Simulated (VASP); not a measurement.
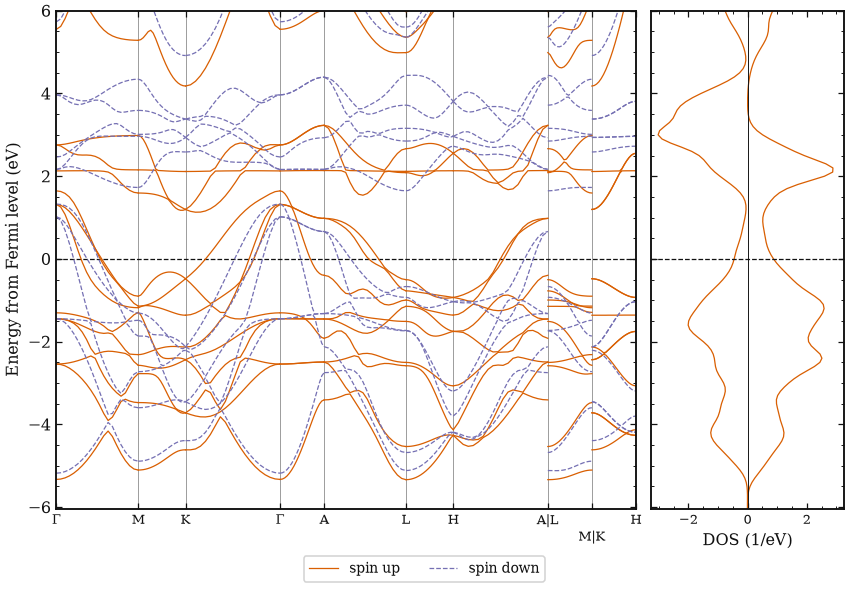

Band structure and density of states of CdI2-type CrTe2, space group P-3m1, 3 atoms in the cell (a = 3.810 Å, c = 6.130 Å (hexagonal axes)). VASP 6.6.1; r2SCAN, VASP PAW PBE potentials, release 64 (Cr_pv, Te), collinear spin, ferromagnetic start, no spin-orbit coupling, 12×12×8 k mesh, 520 eV cutoff, Fermi-Dirac smearing of 0.05 eV. Energies are counted from the Fermi level. Spin-down states are drawn negative. The DOS curve is built from the levels of the k mesh with Gaussians 0.55 eV wide, which also blur the band edges; ripples of that width can come from the mesh.

A metal: 3 spin-up and 3 spin-down bands cross the Fermi level along this path. Bands cross the Fermi level on Γ–M, K–Γ, Γ–A, A–L and H–A, and not on M–K, L–H, L–M and K–H. At H the nearest levels lie 0.93 eV below and 2.13 eV above the Fermi level. The density of states at the Fermi level is about 1.4 per eV and cell (mean within 0.25 eV), or 0.45 per atom.

The run ends ferromagnetic, with 2.56 μB a cell. The PAW data sets were made with another functional. Spin-orbit coupling is left out, which matters for Te. The magnetic state is the one that this start led to; another may lie lower. The cell was built by a generator and isn't the measured one.

Run time: the r2SCAN band structure behind this (3 atoms in its input) needed 26 min of wall time on one MPI rank of Intel Xeon 6975P-C (Granite Rapids). The command was `mpirun -np 1 vasp_std > vasp.out`. The host was shared with other jobs.
